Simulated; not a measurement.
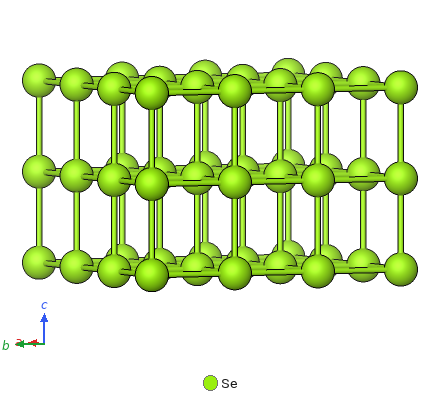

Se (Pm-3m, No. 221): the input geometry of a calculation; the starting structure was generated, so it need not be a known form of this composition.

```cif
data_structure
_symmetry_space_group_name_H-M 'P 1'
_symmetry_Int_Tables_number 1
_cell_length_a 2.8307
_cell_length_b 2.8307
_cell_length_c 2.8307
_cell_angle_alpha 90.000
_cell_angle_beta 90.000
_cell_angle_gamma 90.000
_cell_volume 22.68
loop_
_atom_site_label
_atom_site_type_symbol
_atom_site_fract_x
_atom_site_fract_y
_atom_site_fract_z
_atom_site_occupancy
Se1 Se 0.00000 0.00000 0.00000 1
```

What will a Z-contrast image along [110] show? Simulated incoherent Z contrast: every atom adds Z^1.7 spread by a probe of 1.12 Å full width; channelling and multiple scattering are left out. The display is stretched by a gamma of 0.65; percentages refer to the linear signal. Shot noise and a slight drift were added.

Answer. The columns repeat on a rectangular net of 2.00 × 2.83 Å (plane group p2mm). All columns are alike (Se). The shortest distance between visible columns is 2.00 Å in projection. Along the beam the structure repeats every 4.00 Å (by the cell; the image doesn't show it).

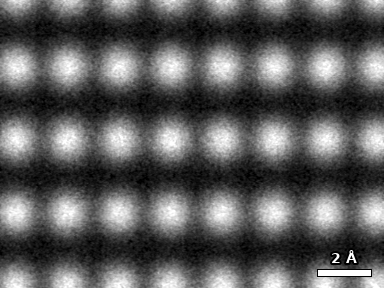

The simulated image.

The run behind this took 3.3 s of wall time on one thread (processor not recorded). The program was a development build.
